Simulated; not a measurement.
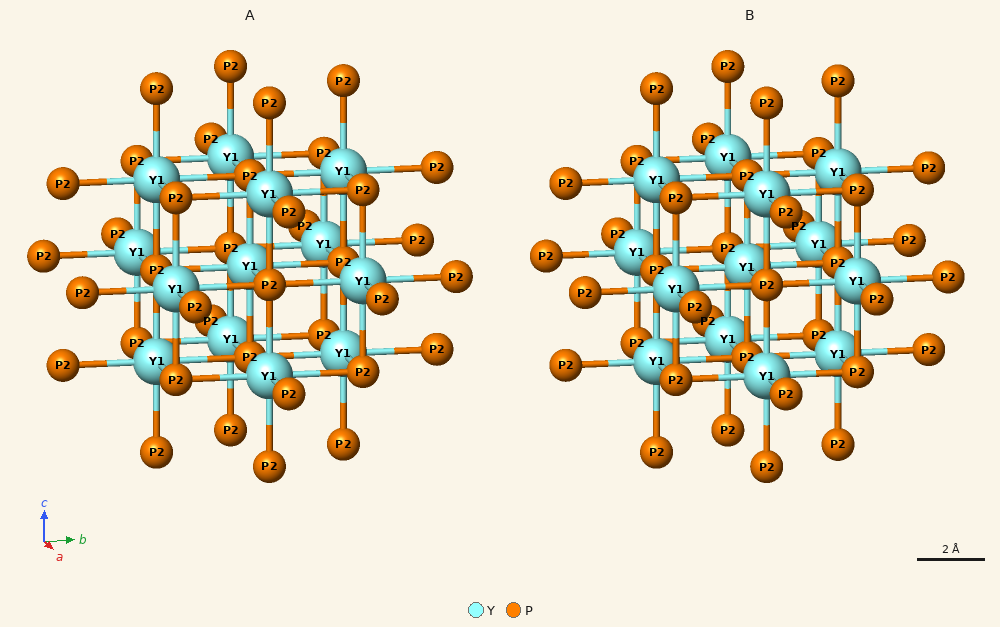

Two geometries of a crystal of YP (built on the rocksalt type): one is the relaxed structure, the other was perturbed away from it. A ball-and-stick model of the conventional cell (4 times the calculation's cell), seen slightly off an axis. Lengths and directions refer to the drawn axes.

The calculation used DFT PBEsol, scalar-relativistic, plane waves, PAW. Settings: plane-wave cutoff 420 eV; k-point mesh 10 × 10 × 10; occupations gaussian; smearing width 0.05 eV; no spin polarisation.

### Which one is perturbed?

Structure A is the perturbed one. The cell is strained by +3.0 % along b and none across it (volume +3.0 %), the atoms keeping their fractional coordinates. No relaxation follows. Energy change: +12.0 meV per atom. Pressure: 0.0 GPa before, −2.4 GPa after. The principal stresses (compression positive) are −5.5 GPa along b and −0.8 GPa across it. All forces vanish by symmetry. Among the bonded contacts that change: P–Y 2.802 → 2.802 to 2.886 Å. The space group (tolerance 0.01 Å) goes from Fm-3m (No. 225) to I4/mmm (No. 139).

Run times: of two timed runs behind this (PBEsol single point; inputs of 2 atoms), the shorter needed 1.1 s of wall time and the longer 1.7 s, on 4 threads (processor not recorded). Launch command: `dft run input.yaml --threads 4 --pin off --max-ram 4096MiB --backend cpu --events-out ev --progress --plain --runs-dir out`. The program was a development build.
